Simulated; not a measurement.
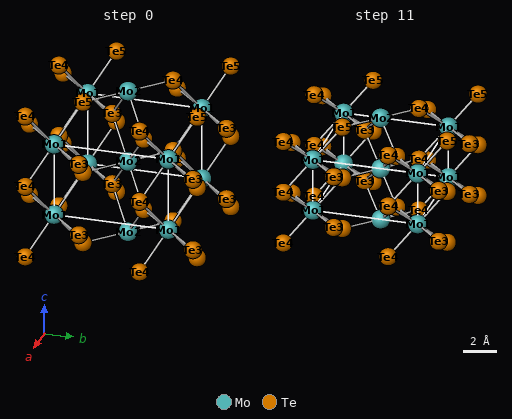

The structure of crystalline Te2Mo (built on the rutile type) before (left) and after (right) a relaxation, at one scale.

The picture is a ball-and-stick view of the cell of the calculation, seen from a free direction.

All numbers below come from an electronic-structure code, DFT, PBEsol, plane waves, PAW.

The input:
```yaml
crystal:
  lattice:
    - [7.26638926, 0.0, 0.0]
    - [0.0, 7.26638926, 0.0]
    - [0.0, 0.0, 4.7958169116]
  atoms:
    - { symbol: Mo, position: [0.0, 0.0, 0.0] }
    - { symbol: Mo, position: [0.5, 0.5, 0.5] }
    - { symbol: Te, position: [0.305, 0.305, 0.0] }
    - { symbol: Te, position: [0.195, 0.805, 0.5] }
    - { symbol: Te, position: [0.805, 0.195, 0.5] }
    - { symbol: Te, position: [0.695, 0.695, 0.0] }
kpoints:
  mp_grid: { grid: [4, 4, 4] }
hamiltonian:
  xc: pbesol
scf:
  occupations: { method: fermi_dirac, width: 0.03 }
relax:
  f_tol: 0.01
  cell: {}
  max_steps: 120
```

Launched with:
```bash
dft run input.yaml --threads 2 --pin off --max-ram 20275MiB --backend cpu --events-out ev --progress --plain --runs-dir out
```

### What changed between the two?

Over 9 accepted moves (11 points after the start) the energy falls by 7.045 eV per cell of the calculation. Largest force component: 0.42 eV/Å at the start, 0.0015 eV/Å at the end. Pressure: −14.09 GPa at the start and 0.00 GPa at the end. The line search rejected the trial step at point 8 of the run, counted from 0. At 1 point the geometry stayed and the basis and grid were re-selected for the new cell (energy shift of 6.1 meV per cell of the calculation at most each time). The largest moves relative to the cell, 0.22 Å, are those of Te3, Te4, Te5 and Te6. Te3 goes along [−1 −1 0]. Mo stays in place. The volume changes by −39.4 %, with a = b 7.266 → 6.661 Å (−8.3 %), c 4.796 → 3.457 Å (−27.9 %). Near-neighbour distances that change, for instance: Te3–Te3 4.796 → 3.457 Å, Mo1–Te3 3.134 → 2.658 Å, Mo1–Te4 3.125 → 2.683 Å. Among the angles between lasting bonds that change: Te4–Mo1–Te5 79.8° → 99.8°, Mo2–Te3–Mo2 100.2° → 80.2°, Te4–Mo1–Te4 100.2° → 80.2°. The space group stays P4_2/mnm (No. 136).

The PBEsol relaxation behind this (6 atoms in its input) took 47 s on 2 threads of AMD EPYC 7R13 (Zen 3), with a peak memory of 0.67 GiB. The host was shared with other jobs. The program was a development build.
